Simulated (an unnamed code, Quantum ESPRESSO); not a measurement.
# Thickness dependence of 2H-MoS2, part 6 of 8

What does each added layer of 2H-MoS2 bring in screening, and what does it do to the gap?

Quantum ESPRESSO 7.5; plane-wave DFT, PBE, GBRV ultrasoft pseudopotentials; geometry by the unnamed code with PAW datasets.

So far. Step 13 (Electrostatic potential, 2 layers): The slope in the vacuum is 0.100 eV/Å for an applied 0.10 V/Å, as it should be. Step 14 (Bands along a path, 2 layers: no field): Along this path the valence top lies at Γ and the conduction bottom between K and Γ.

## Step 16: Geometry from the unnamed code, 3 layers

Level of this step: plane-wave DFT, PBE-D3(BJ), unnamed-code PAW (unnamed code).

System of this step: 2H-MoS2, 3 layers, AA' stacking. The cell holds 9 atoms: 6 S and 3 Mo. Cell: a = 3.180 Å, b = 3.180 Å, c = 33.388 Å, α = 90.0°, β = 90.0°, γ = 120.0°. It derives from MoS2. Vacuum lies along c.

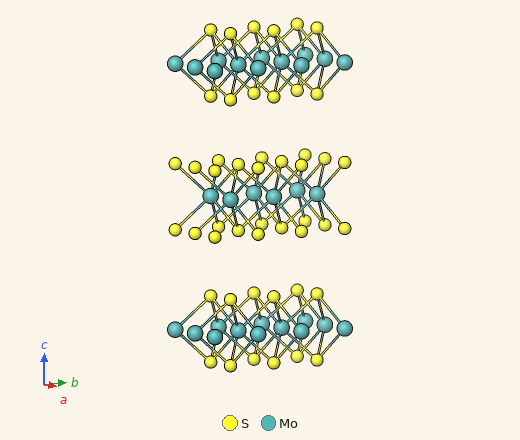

The cell of this step (sulfur yellow, molybdenum teal). Bonds to atoms that aren't drawn are left out. 2×3×1 cells are drawn. Some periodic images of atoms are drawn too.

input.yaml

```yaml
crystal:
  lattice:
    - [3.18, 0.0, 0.0]
    - [-1.59, 2.753960784, 0.0]
    - [0.0, 0.0, 33.387793214]
  atoms:
    - { symbol: S, position: [0.3333333333, 0.6666666667, 0.2545840615] }
    - { symbol: Mo, position: [0.0, 0.0, 0.3034432017] }
    - { symbol: S, position: [0.3333333333, 0.6666666667, 0.3523023418] }
    - { symbol: S, position: [0.0, 0.0, 0.4511408598] }
    - { symbol: Mo, position: [0.3333333333, 0.6666666667, 0.5] }
    - { symbol: S, position: [0.0, 0.0, 0.5488591402] }
    - { symbol: S, position: [0.3333333333, 0.6666666667, 0.6476976582] }
    - { symbol: Mo, position: [0.0, 0.0, 0.6965567983] }
    - { symbol: S, position: [0.3333333333, 0.6666666667, 0.7454159385] }
kpoints:
  mp_grid: { grid: [12, 12, 1] }
hamiltonian:
  xc: pbe
  dispersion: d3bj
scf:
  occupations: { method: fermi_dirac, width: 0.05 }
  convergence: { dr2_threshold: 1.0e-08 }
efield:
  axis: 3
  dipole_correction: true
  ramp_position: 0.97
  ramp_width: 0.04
relax:
  f_tol: 0.01
  cell: { fix: [c, alpha, beta] }
output:
  write_potential: true
  write_density: true
  volumetric_format: npy
```

The run is started by

```console
> dft run input.yaml --threads 4 --pin off --max-ram 8192MiB --backend cpu --events-out ev --progress --plain --runs-dir out
```

Numbers of over 12 decimals in the logs are rounded to 6 here.

The log of the run:

```text
[...]
Crystal: 9 atoms, lattice volume = 292.397 Å³
Basis set: ecut = 420 eV, 5739 PW (Γ), exchange–correlation on 48×48×450 points (8 copies of the dense FFT grid, shifted against one another)
Bands: 48, of which v1, the nominal top of the filled ones, is band 39 counted from 1 (38 counted from 0)
Symmetry: 6 space group operations
k-points: 19 of 144 (time reversal used)
[...]
SCF iter   1: F=—  HF=-20291.461222 eV  |F-HF|=—  |Δ(HF+E_count)|=         —  Δρ=4.22e-3  dr2=1.03e-1  ethr=1.77e-3  p=0.000 e·Å  D=2.94e-4 V/Å  ΔV_dip=-0.01 eV  dr2_dipole=6.12e-6  V_vac-E_F(+/−)=4.98/4.99 eV  ⟨swp⟩=9.8  Hψ=4527  notcnv=0
[...]
SCF iter  10: F=-20291.475080 eV  HF=-20291.475080 eV  |F-HF|=8.08e-10  |Δ(HF+E_count)|=   7.29e-9  Δρ=6.28e-7  dr2=3.05e-9  ethr=1.28e-11  p=0.000 e·Å  D=3.95e-7 V/Å  ΔV_dip=-0.00 eV  dr2_dipole=4.84e-10  V_vac-E_F(+/−)=5.08/5.08 eV  ⟨swp⟩=9.1  Hψ=6119  notcnv=0
SCF 1 converged in 10 iterations: F = -20291.475080 eV  dr2 = 3.05e-9
[...]
relax step   1: F+E_penalty+E_count = -20291.47508029 eV  Δ(F+E_penalty+E_count) = +0.000e0 eV  max|allowed force component| = 1.251e0 eV/Å  Δτ_max = 0.0000 Å  P = -4.754 GPa  Ω = 292.397 Å³  fix = [c, alpha, beta]  reactions: c -7.269 GPa  (10 SCF iters, accepted)
Crystal: 9 atoms, lattice volume = 289.262 Å³
Basis set: ecut = 420 eV, 5607 PW (Γ), exchange–correlation on 48×48×450 points (8 copies of the dense FFT grid, shifted against one another)
[...]
SCF iter  11: F=-20291.712594 eV  HF=-20291.712594 eV  |F-HF|=1.16e-10  |Δ(HF+E_count)|=   1.59e-9  Δρ=3.71e-7  dr2=8.17e-10  ethr=6.23e-12  p=-0.000 e·Å  D=-4.66e-7 V/Å  ΔV_dip=0.00 eV  dr2_dipole=3.90e-12  V_vac-E_F(+/−)=4.93/4.93 eV  ⟨swp⟩=9.4  Hψ=6106  notcnv=0
SCF 2 converged in 11 iterations: F = -20291.712594 eV  dr2 = 8.17e-10
[...]
relax step   2: F+E_penalty+E_count = -20291.71259368 eV  Δ(F+E_penalty+E_count) = -2.375e-1 eV  max|allowed force component| = 7.253e-1 eV/Å  Δτ_max = 0.1928 Å  P = +1.191 GPa  Ω = 289.262 Å³  energy of the carried Pulay correction = +1.837e-4 eV  fix = [c, alpha, beta]  reactions: c +2.563 GPa  (11 SCF iters, accepted)
Crystal: 9 atoms, lattice volume = 284.831 Å³
Basis set: ecut = 420 eV, 5511 PW (Γ), exchange–correlation on 48×48×450 points (8 copies of the dense FFT grid, shifted against one another)
[...]
SCF iter  10: F=-20291.815315 eV  HF=-20291.815315 eV  |F-HF|=4.73e-10  |Δ(HF+E_count)|=   2.05e-8  Δρ=1.18e-6  dr2=5.78e-9  ethr=1.28e-11  p=0.000 e·Å  D=1.79e-6 V/Å  ΔV_dip=-0.00 eV  dr2_dipole=1.12e-12  V_vac-E_F(+/−)=4.93/4.93 eV  ⟨swp⟩=8.6  Hψ=7151  notcnv=0
SCF 3 converged in 10 iterations: F = -20291.815315 eV  dr2 = 5.78e-9
relax step   3: F+E_penalty+E_count = -20291.81531536 eV  Δ(F+E_penalty+E_count) = -1.027e-1 eV  max|allowed force component| = 8.574e-2 eV/Å  Δτ_max = 0.1914 Å  P = -0.075 GPa  Ω = 284.831 Å³  energy of the carried Pulay correction = +4.468e-4 eV  fix = [c, alpha, beta]  reactions: c -1.001 GPa  (10 SCF iters, accepted)
[...]
relax step   4: F+E_penalty+E_count = -20291.84460659 eV  Δ(F+E_penalty+E_count) = -2.929e-2 eV  max|allowed force component| = 7.604e-2 eV/Å  Δτ_max = 0.1949 Å  P = -0.228 GPa  Ω = 286.755 Å³  energy of the carried Pulay correction = +3.321e-4 eV  fix = [c, alpha, beta]  reactions: c -0.559 GPa  (11 SCF iters, accepted)
[...]
relax step   5: F+E_penalty+E_count = -20291.84708806 eV  Δ(F+E_penalty+E_count) = -2.481e-3 eV  max|allowed force component| = 2.248e-2 eV/Å  Δτ_max = 0.1293 Å  P = +0.077 GPa  Ω = 286.869 Å³  energy of the carried Pulay correction = +3.253e-4 eV  fix = [c, alpha, beta]  reactions: c +0.110 GPa  (11 SCF iters, accepted)
[...]
relax step   6: F+E_penalty+E_count = -20291.84830000 eV  Δ(F+E_penalty+E_count) = -1.212e-3 eV  max|allowed force component| = 1.936e-2 eV/Å  Δτ_max = 0.0530 Å  P = +0.012 GPa  Ω = 287.102 Å³  energy of the carried Pulay correction = +3.114e-4 eV  fix = [c, alpha, beta]  reactions: c +0.023 GPa  (10 SCF iters, accepted)
[...]
relax step   7: F+E_penalty+E_count = -20291.84835685 eV  Δ(F+E_penalty+E_count) = -5.685e-5 eV  max|allowed force component| = 1.261e-3 eV/Å  Δτ_max = 0.0068 Å  P = -0.005 GPa  Ω = 287.056 Å³  energy of the carried Pulay correction = +3.141e-4 eV  fix = [c, alpha, beta]  reactions: c -0.015 GPa  (8 SCF iters, accepted)
[...]
SCF iter   3: F=-20291.848027 eV  HF=-20291.848027 eV  |F-HF|=4.48e-9  |Δ(HF+E_count)|=   2.99e-8  Δρ=9.59e-7  dr2=5.71e-9  ethr=1.28e-11  p=0.000 e·Å  D=8.97e-7 V/Å  ΔV_dip=-0.00 eV  dr2_dipole=6.73e-12  V_vac-E_F(+/−)=4.85/4.85 eV  ⟨swp⟩=12.6  Hψ=6931  notcnv=0
SCF 8 converged in 3 iterations: F = -20291.848027 eV  dr2 = 5.71e-9
relax step   8: F+E_penalty+E_count = -20291.84802691 eV  Δ(F+E_penalty+E_count) = +3.299e-4 eV  max|allowed force component| = 1.219e-3 eV/Å  Δτ_max = 0.0000 Å  P = -0.004 GPa  Ω = 287.056 Å³  fix = [c, alpha, beta]  reactions: c -0.013 GPa  stress off target by 1.17e-3 GPa on what of the cell is left free  SCF on the basis re-selected at this cell (its energy is not comparable with the rows above)  (3 SCF iters)
[...]
SCF converged after 3 iterations
Free energy (F): -20291.848027 eV
[...]
Internal energy: -20291.848025 eV  (E = F + TS)
E sigma→0 (E₀):  -20291.848026 eV
Entropy (-TS):   -0.000002 eV (-0.000 meV/atom)
Fermi energy:    4.194058 eV
Dipole field:    D = 0.000004 V/Å  (p = 0.000006 e·Å, saw-weighted, corrected)
Work function:   Φ+ = 4.8473 eV   Φ− = 4.8474 eV
[...]
--- Forces (eV/Å), atoms counted from 1 ---
  atom   1  S     -0.00000000     0.00000000     0.00116341
  atom   2  Mo    -0.00000000     0.00000000    -0.00071099
  atom   3  S     -0.00000000     0.00000000     0.00018674
  atom   4  S      0.00000000    -0.00000000     0.00066477
  atom   5  Mo     0.00000000    -0.00000000    -0.00009708
  atom   6  S      0.00000000    -0.00000000    -0.00110165
  atom   7  S      0.00000000     0.00000000     0.00030940
  atom   8  Mo     0.00000000     0.00000000     0.00080226
  atom   9  S      0.00000000     0.00000000    -0.00121871
  max |Σ_I F_I| component: 1.84e-6 eV/Å
--- Stress (GPa, compression-positive) ---
        0.001167       0.000000       0.000000
        0.000000       0.001167       0.000000
        0.000000       0.000000      -0.013419
  P = ⅓ Tr σ = -0.0037 GPa (-0.037 kbar)
--- Band table (eV; the first three rows and the last of 19) ---
  k-point 0: bands = [... 35 lower, 2.0847, 2.7726, 3.4085, 3.7388, 5.9261, 5.9261, 5.9463, 5.9463, ... 5 higher]
  k-point 1: bands = [... 35 lower, 2.3365, 2.7703, 3.3132, 3.5488, 5.8175, 5.8286, 5.8400, 5.9136, ... 5 higher]
  k-point 2: bands = [... 35 lower, 2.3566, 2.6619, 2.9228, 2.9939, 5.3408, 5.4781, 5.6553, 5.6844, ... 5 higher]
  k-point 18: bands = [... 35 lower, 1.0324, 3.0319, 3.1067, 3.1743, 4.8959, 4.9060, 4.9070, 5.6990, ... 5 higher]
--- Relaxed structure (7 steps of the walk, 7 accepted, 1 SCFs on fresh bases) ---
[...]
cell:  # Å, volume = 287.0561 Å³
    - [3.150825, 0, 0]
    - [-1.575412, 2.728694, 0]
    - [0, 0, 33.387793214]
  atoms:
    - { symbol: S, position: [0.333333, 0.666667, 0.271700] }
    - { symbol: Mo, position: [2.048328865865837e-17, -2.170189040133851e-17, 0.318661] }
    - { symbol: S, position: [0.333333, 0.666667, 0.365573] }
    - { symbol: S, position: [2.662619352542692e-18, -2.1701890401338472e-17, 0.453119] }
    - { symbol: Mo, position: [0.333333, 0.666667, 0.500009] }
[...]
- { symbol: S, position: [0.333333, 0.666667, 0.634417] }
    - { symbol: Mo, position: [-2.0495996443047588e-17, -2.1701890401338512e-17, 0.681329] }
    - { symbol: S, position: [0.333333, 0.666667, 0.728291] }
```

Run time: 57 s. Hardware: 4 threads of Arm Neoverse V1, shared host; peak memory 0.75 GiB.

Relaxation path:

```
step  energy less that of the first step (eV)  largest force component (eV/Å)  pressure (GPa)  volume (Å³)
   1                                   0.0000                          1.2506           -4.75       292.40
   2                                  -0.2375                          0.7253            1.19       289.26
   3                                  -0.3402                          0.0857           -0.08       284.83
   4                                  -0.3695                          0.0760           -0.23       286.75
   5                                  -0.3720                          0.0225            0.08       286.87
   6                                  -0.3732                          0.0194            0.01       287.10
   7                                  -0.3733                          0.0013            0.00       287.06
  8*                                  -0.3729                          0.0012            0.00       287.06
```

Relaxation steps marked * repeat the geometry before them on a plane-wave basis chosen anew for their cell, so energy and pressure can jump there.

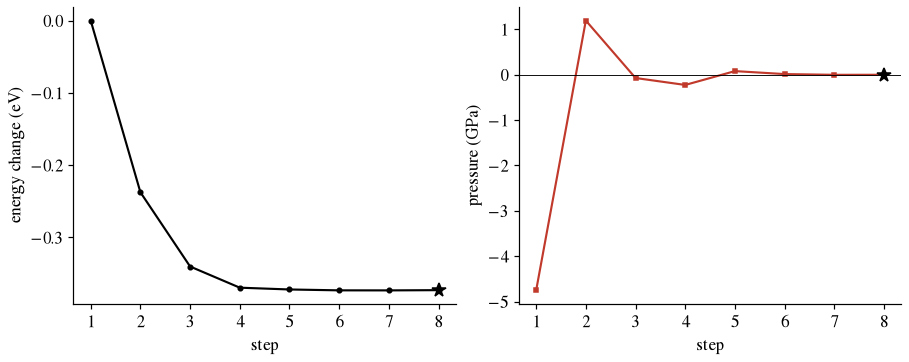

Energy and pressure along the relaxation. Stars mark steps on a basis chosen anew.

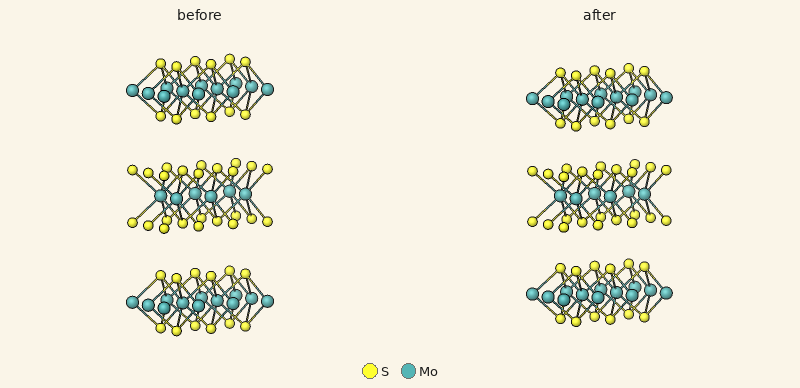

The structure before and after the relaxation, drawn at the same scale. Bonds to atoms that aren't drawn are left out.

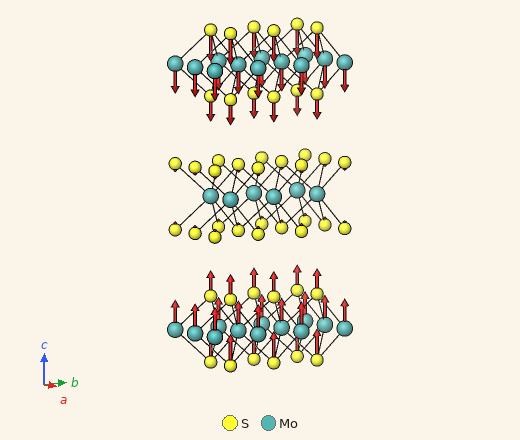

Displacements in the relaxation, exaggerated, measured against the changing cell; the longest in the cell stands for 0.57 Å. Bonds to atoms that aren't drawn are left out. 2×3×1 cells are drawn. Some periodic images of atoms are drawn too.

```
cell as run  before  after  change
      a (Å)   3.180  3.151  -0.9 %
      b (Å)   3.180  3.151  -0.9 %
```

The atoms that moved most (Å, along periodic axes as changes of fractional coordinates times the final cell, across vacuum about the mean position):

```
atom     dx     dy      dz  length
  S9  0.000  0.000  -0.572   0.572
  S1  0.000  0.000   0.571   0.571
 Mo8  0.000  0.000  -0.508   0.508
 Mo2  0.000  0.000   0.508   0.508
  S7  0.000  0.000  -0.443   0.443
  S3  0.000  0.000   0.443   0.443
  S4  0.000  0.000   0.066   0.066
  S6  0.000  0.000  -0.065   0.065
```

Final coordinates:

```cif
data_structure
_symmetry_space_group_name_H-M 'P 1'
_symmetry_Int_Tables_number 1
_cell_length_a 3.1508
_cell_length_b 3.1508
_cell_length_c 33.3878
_cell_angle_alpha 90.000
_cell_angle_beta 90.000
_cell_angle_gamma 120.000
_cell_volume 287.06
loop_
_atom_site_label
_atom_site_type_symbol
_atom_site_fract_x
_atom_site_fract_y
_atom_site_fract_z
_atom_site_occupancy
S1 S 0.33333 0.66667 0.27170 1
Mo2 Mo 0.00000 0.00000 0.31866 1
S3 S 0.33333 0.66667 0.36557 1
S4 S 0.00000 0.00000 0.45312 1
Mo5 Mo 0.33333 0.66667 0.50001 1
S6 S 0.00000 0.00000 0.54690 1
S7 S 0.33333 0.66667 0.63442 1
Mo8 Mo 0.00000 0.00000 0.68133 1
S9 S 0.33333 0.66667 0.72829 1
```

Numbers from this step:

| Property | Result |
| --- | --- |
| free energy | -20291.8480 eV |
| Fermi energy | 4.194 eV |
| gap by band count | 1.007 eV |
| dipole along the normal | 6.04e-6 e·Å |
| vacuum level at the upper face over a Fermi level inside the gap | 4.847 eV |
| vacuum level at the lower face over a Fermi level inside the gap | 4.847 eV |

## Step 17: SCF with pw.x, 3 layers: no field

Level of this step: plane-wave DFT, PBE, GBRV ultrasoft pseudopotentials (Quantum ESPRESSO 7.5).

n3.f0.in

```
&control
  prefix = 'n3.f0'
  outdir = './out'
  pseudo_dir = './pseudo'
  calculation = 'scf'
  tprnfor = .true.
  tefield = .true.
  dipfield = .true.
/
&system
  ibrav = 0
  nat = 9
  ntyp = 2
  ecutwfc = 40
  ecutrho = 200
  occupations = 'smearing'
  smearing = 'fd'
  degauss = 0.004
  edir = 3
  emaxpos = 0.97
  eopreg = 0.04
  eamp = 0.0
  nbnd = 43
/
&electrons
  conv_thr = 1e-09
  mixing_beta = 0.4
  electron_maxstep = 120
  mixing_mode = 'plain'
/
ATOMIC_SPECIES
  S   32.0600  s_pbe_v1.4.uspp.F.UPF
  Mo  95.9500  mo_pbe_v1.uspp.F.UPF
CELL_PARAMETERS angstrom
  3.15082468886735 0.00000000000000 -0.00000000000000
  -1.57541234443368 2.72869422343033 -0.00000000000000
  -0.00000000000000 -0.00000000000000 33.38779321400000
ATOMIC_POSITIONS crystal
  S   0.333333333333 0.666666666667 0.271699794751
  Mo  0.000000000000 -0.000000000000 0.318661268710
  S   0.333333333333 0.666666666667 0.365573219332
  S   0.000000000000 -0.000000000000 0.453119053849
  Mo  0.333333333333 0.666666666667 0.500009443457
  S   -0.000000000000 -0.000000000000 0.546899857751
  S   0.333333333333 0.666666666667 0.634417239794
  Mo  -0.000000000000 -0.000000000000 0.681329290037
  S   0.333333333333 0.666666666667 0.728290832319
K_POINTS automatic
  12 12 1 0 0 0
```

The run is started by

```console
> OMP_NUM_THREADS=1 mpirun -n 4 pw.x -nk 4 -in n3.f0.in > n3.f0.out
```

The log of the run:

```text
[banner, memory and clock lines left out]
Program PWSCF v.7.5 starts
[...]
number of electrons       =        78.00
     number of Kohn-Sham states=           43
     kinetic-energy cutoff     =      40.0000  Ry
     charge density cutoff     =     200.0000  Ry
[...]
number of k points=    74  Fermi-Dirac smearing, width (Ry)=  0.0040
[...]
Dense  grid:    92811 G-vectors     FFT dimensions: (  27,  27, 288)
[...]
negative rho (up, down):  3.598E-03 0.000E+00
[...]
Starting wfcs are   63 randomized atomic wfcs
[...]
negative rho (up, down):  3.622E-03 0.000E+00
[...]
estimated scf accuracy    <       0.32813767 Ry
[...]
negative rho (up, down):  3.599E-03 0.000E+00
[...]
estimated scf accuracy    <       0.10262155 Ry
[...]
negative rho (up, down):  3.608E-03 0.000E+00
[...]
estimated scf accuracy    <       0.01773760 Ry
[...]
negative rho (up, down):  3.607E-03 0.000E+00
[...]
estimated scf accuracy    <       0.01152112 Ry
[...]
negative rho (up, down):  3.599E-03 0.000E+00
[...]
estimated scf accuracy    <       0.00469583 Ry
[...]
negative rho (up, down):  3.594E-03 0.000E+00
[...]
estimated scf accuracy    <       0.00345201 Ry
[...]
negative rho (up, down):  3.593E-03 0.000E+00
[...]
estimated scf accuracy    <       0.00062735 Ry
[...]
negative rho (up, down):  3.592E-03 0.000E+00
[...]
estimated scf accuracy    <       0.00005064 Ry
[...]
negative rho (up, down):  3.592E-03 0.000E+00
[...]
estimated scf accuracy    <       0.00008000 Ry
[...]
negative rho (up, down):  3.592E-03 0.000E+00
[...]
estimated scf accuracy    <       0.00002360 Ry
[...]
negative rho (up, down):  3.591E-03 0.000E+00
[...]
estimated scf accuracy    <       0.00001063 Ry
[...]
negative rho (up, down):  3.591E-03 0.000E+00
[...]
estimated scf accuracy    <       0.00000200 Ry
[...]
negative rho (up, down):  3.591E-03 0.000E+00
[...]
estimated scf accuracy    <       0.00000118 Ry
[...]
negative rho (up, down):  3.591E-03 0.000E+00
[...]
estimated scf accuracy    <       0.00000020 Ry
[...]
negative rho (up, down):  3.591E-03 0.000E+00
[...]
estimated scf accuracy    <       0.00000010 Ry
[...]
negative rho (up, down):  3.591E-03 0.000E+00
[...]
estimated scf accuracy    <       0.00000007 Ry
[...]
negative rho (up, down):  3.591E-03 0.000E+00
[...]
estimated scf accuracy    <          5.4E-09 Ry
[...]
negative rho (up, down):  3.591E-03 0.000E+00
[...]
Total length         60.5700 bohr
[...]
estimated scf accuracy    <          2.5E-09 Ry
[...]
negative rho (up, down):  3.591E-03 0.000E+00
[...]
Computed dipole along edir(3) :
        Dipole               -0.0000 Ry au,         -0.0001 Debye
        Dipole field         -0.0000 Ry au,
        Potential amp.        0.0000 Ry
        Total length         60.5700 bohr
[...]
the Fermi energy is     4.2367 ev
!    total energy              =    -563.18368906 Ry
     estimated scf accuracy    <          4.6E-10 Ry
     smearing contrib. (-TS)   =      -0.00000036 Ry
     internal energy E=F+TS    =    -563.18368870 Ry
[...]
one-electron contribution =   -6094.18017189 Ry
     hartree contribution      =    3060.15814422 Ry
     xc contribution           =    -108.99367760 Ry
     ewald contribution        =    2579.83201658 Ry
     electric field correction =       0.00000000 Ry
     convergence has been achieved in  19 iterations
     negative rho (up, down):  3.591E-03 0.000E+00
[...]
Total force =     0.007326     Total SCF correction =     0.000124
[...]
```

Numbers from this step:

| Item | Value |
| --- | --- |
| free energy | -7662.5044 eV |
| Fermi energy | 4.237 eV |
| dipole along the normal | -2.08e-5 e·Å |
| valence top, on the run's zero | 3.785 eV |
| conduction bottom, on the run's zero | 4.794 eV |
| gap by band count | 1.010 eV |

## Step 18: Electrostatic potential, 3 layers

n3.f0.pot.in

```
&inputpp
  prefix = 'n3.f0'
  outdir = './out'
  filplot = 'n3.f0.pot.dat'
  plot_num = 11
/
```

The run is started by

```console
> OMP_NUM_THREADS=1 mpirun -n 4 pp.x -in n3.f0.pot.in > n3.f0.pot.out
```

Numbers from this step:

- slope of the potential above: 3.19e-5 eV/Å
- upper vacuum line continued to the top atoms, over the valence top: 5.306 eV
- slope of the potential below: -1.88e-5 eV/Å
- lower vacuum line continued to the bottom atoms, over the valence top: 5.305 eV
- vacuum level at the upper face over the valence top of the mesh: 5.306 eV
- vacuum level at the lower face over the valence top of the mesh: 5.306 eV

[end of part 6 of 8]

[Logs are printed without paths, hosts, clocks, repeated set-up lines and the standing remarks that a program may print on its own settings, such as how far it seeks lower states.]

[Hosts, paths, dates, database ids (printed as entryN), source tags and the programs' standing remarks are cut or masked in the printed files.]

[Maps of the electrostatic potential energy from the unnamed code leave out the sawtooth potential of an applied field or a dipole correction, so their vacuum need not be flat; planar profiles and work functions include it.]
